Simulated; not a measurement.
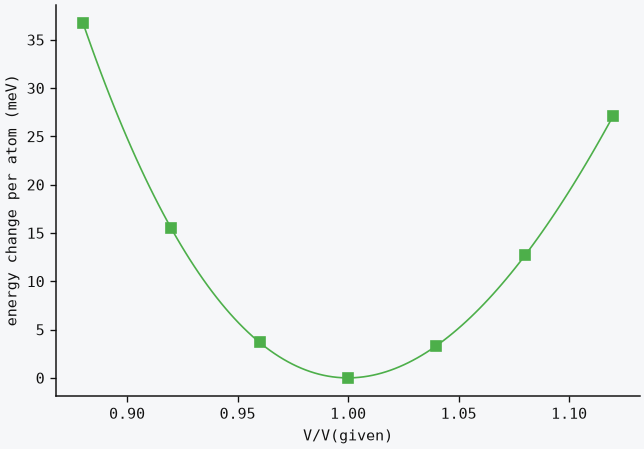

Plotted: energy change per atom against V/V(given).

How it was computed, with an electronic-structure code: plane-wave DFT, scalar-relativistic PAW made under PBE with cores redone for the functional, no dispersion; the given relaxed cell is scaled uniformly, energy at zero smearing counts from the unscaled cell, pressure at the given Fermi-Dirac smearing is positive in compression. Level: PBE, no spin polarisation.

For which of these solids was it computed?
A. Sb, R-3m (No. 166), 31.9 Å³/atom
B. Hg, Im-3m (No. 229), 29.1 Å³/atom
C. Ca, Im-3m (No. 229), 42.1 Å³/atom

C, Ca: energy change per atom from 0.00 meV to 36.78 meV, V0 42.14 Å³/atom, B0 16.6 GPa. The others give: Hg, energy change per atom from 0.00 meV to 21.81 meV, V0 29.14 Å³/atom, B0 9.74 GPa; Sb, energy change per atom from 0.00 meV to 90.91 meV, V0 31.87 Å³/atom, B0 50 GPa.

For Hg, limits of the calculation: no dispersion: the cell expands far past the measured one.

For Sb, limits of the calculation: bonds stretch with the cell, so the curve is stiffer than the relaxed crystal.

Run times: 21 timed runs behind this (PBE equation of state) needed 4.8 to 30 s of wall time each (median 6.8 s), on one thread (processor not recorded). The program was a development build.
